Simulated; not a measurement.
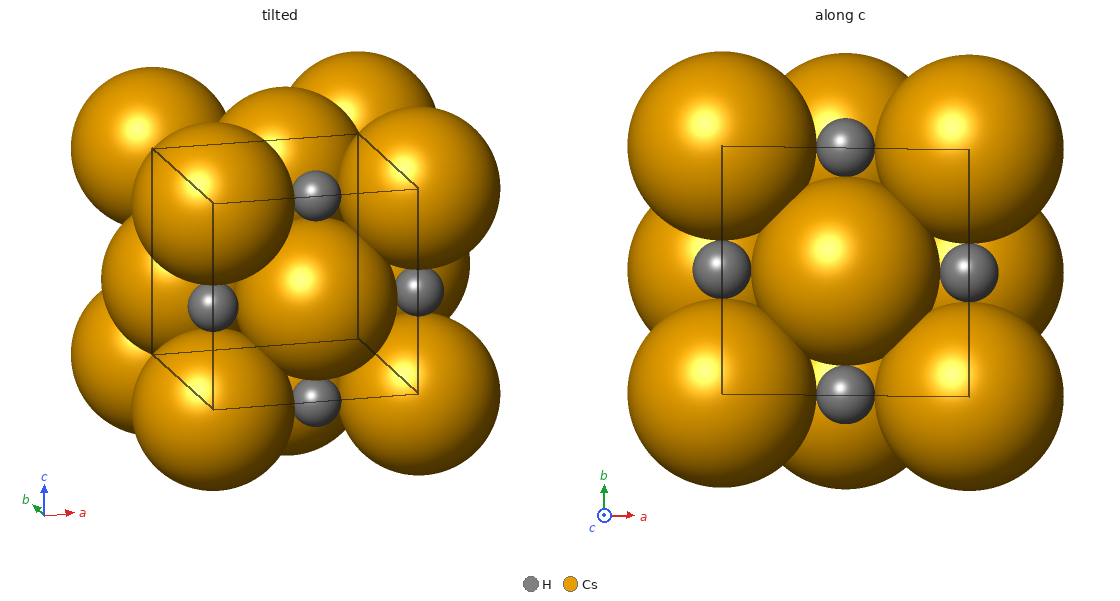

This space-filling model is shown slightly off an axis and along the c axis. The lines enclose the drawn cell (a repeat of the simulation cell); boundary atoms appear with their images.

CsH, a = 6.379 Å, b = 6.379 Å, c = 6.379 Å, α = 90.00°, β = 90.00°, γ = 90.76°. Strictly the space group is Immm (No. 71, within 0.01 Å). It is a distorted form of a face-centred cubic structure, space group Fm-3m (No. 225) within 0.25 Å: rock salt (NaCl type). The starting point was a structure type filled with these elements by a generator (whether the compound takes this form wasn't checked). The cell was then strained or its atoms displaced on purpose. It was run through an electronic-structure code as a DFT input.

This one geometry was computed with an electronic-structure code (DFT, plane waves, PAW) at three levels of theory: r2SCAN, HSE06 and PBE. It was relaxed with r2SCAN and then strained.

How does the band gap change with the level of theory?

PBE: a gap of 2.32 eV, indirect, though the smallest direct gap is only 7 meV larger; r2SCAN: a gap of 2.68 eV, indirect, though the smallest direct gap is only 1 meV larger; HSE06: a gap of 3.25 eV, indirect, though the smallest direct gap is only 6 meV larger.

Collect the results in a table.

| level | cutoff (eV) | k-mesh of the run's cell | gap (eV) | pressure (GPa) |
| --- | --- | --- | --- | --- |
| r2SCAN | 500 | 8×8×8 | 2.68 | 0.0 |
| HSE06 | 420 | 6×6×6 | 3.25 | 0.1 |
| PBE | 420 | 8×8×8 | 2.32 | 0.3 |

Gaps are taken on the k-mesh, the band path or extra points of each run.

Wall time of the runs with 2 atoms in the input: PBE single point, 1.2 s; r2SCAN single point, 3.4 s; HSE06 single point, 44 s. They ran on 4 threads (processor not recorded). Each time covers all that its run computed. The program was a development build.
